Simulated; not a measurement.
System: EuCl₂, space group Fm-3m (No. 225) (cell built by us, not taken from a database).

Starting cell:
```xyz
3
Lattice="0.0000 3.5106 3.5106 3.5106 0.0000 3.5106 3.5106 3.5106 0.0000" Properties=species:S:1:pos:R:3 pbc="T T T"
Eu    0.0000    0.0000    0.0000
Cl    1.7553    1.7553    1.7553
Cl    5.2659    5.2659    5.2659
```

Input of one of the runs behind the figure:
```
crystal:
  lattice:
    - [0.0, 3.5106060111, 3.5106060111]
    - [3.5106060111, 0.0, 3.5106060111]
    - [7.0212120222, 7.0212120222, 0.0]
  atoms:
    - { symbol: Eu, position: [0.0, 0.0, 0.0], spin: 7.0 }
    - { symbol: Cl, position: [0.25, 0.25, 0.125] }
    - { symbol: Cl, position: [0.75, 0.75, 0.375] }
    - { symbol: Eu, position: [0.0, 0.0, 0.5], spin: -7.0 }
    - { symbol: Cl, position: [0.25, 0.25, 0.625] }
    - { symbol: Cl, position: [0.75, 0.75, 0.875] }
basis:
  ecutwfc: 420
  ecutrho_ratio: 4
kpoints:
  mp_grid: { grid: [6, 6, 3] }
hamiltonian:
  xc: pbe
  hubbard: { sites: [{ species: Eu, l: f, u_eff: 6.0 }] }
scf:
  occupations: { method: gaussian, width: 0.05 }
  lower_state_search: "off"
output:
  forces: true
  stress: true
  eigenvalues: true
  populations: true
  hubbard: { sites: [{ species: Eu, l: f }] }
  write_density: true
  write_potential: true
  elf: true
  volumetric_format: npy
magnetization:
  spin_polarized: true
checkpoint:
  read: start.run
  write: ck
  compress: false
  write_wavefunctions: false
  write_every: 100000
```

Run as:
```bash
dft run input.yaml --threads 2 --pin off --max-ram 2662MiB --backend cpu --events-out ev --progress --plain --runs-dir out
```

Method: plane-wave density functional theory, PAW datasets, Gaussian smearing 0.05 eV: magnetic starts at the geometry given; energies counted from the first row's state on a like mesh; signs (u up, d down) over the magnetic atoms in order; propagation vectors in reciprocal vectors of the given cell. Level: PBE+U, collinear spin. Hubbard U_eff: Eu 6 eV.

PAW set soft_2; wave cutoff 420 eV; k mesh of first row 6×6×6.

Key: 1 = ferromagnetic (signs u); 2 = no spin polarisation; 3 = antiferromagnetic, doubled cell, propagation vector 0, 0, 1/2 (signs ud); 4 = antiferromagnetic, doubled cell, propagation vector 0, 1/2, 1/2 (signs ud); 5 = small parallel starting moments (signs u).

What does the calculation give for the energy relative to the first start of each magnetic start?

Among these starts the lowest are no. 1, no. 5, no. 3 and no. 4, which are equal within what the calculation resolves; no. 2 is 3286 meV/atom higher.

```csv
magnetic start,energy relative to the first start (meV/atom),largest moment (μB),pressure (GPa),gap on the k mesh (eV)
no. 1,0,6.901,0.00,3.840
no. 2,3286,0.000,-3.13,0.000
no. 3,0,6.901,0.00,4.074
no. 4,0,6.901,0.00,3.912
no. 5,0,6.901,0.00,3.840
```

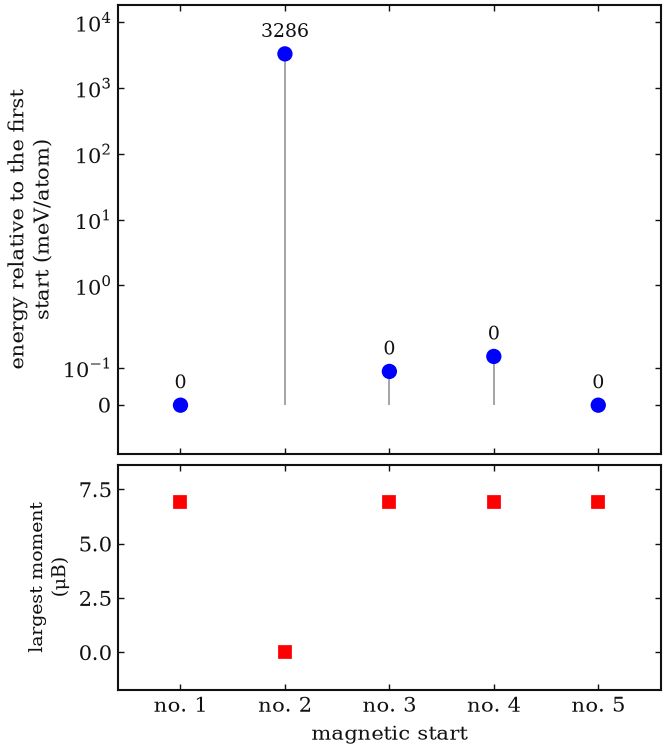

The energy axis is linear near zero and logarithmic beyond.

Time and hardware: 5 of the runs behind this (inputs of 3 to 6 atoms) took 3 to 9.3 s of wall time each (median 5.1 s), on 2 threads of Intel Xeon Platinum 8259CL (Skylake/Cascade Lake). The hosts were shared, and the program was a development build.
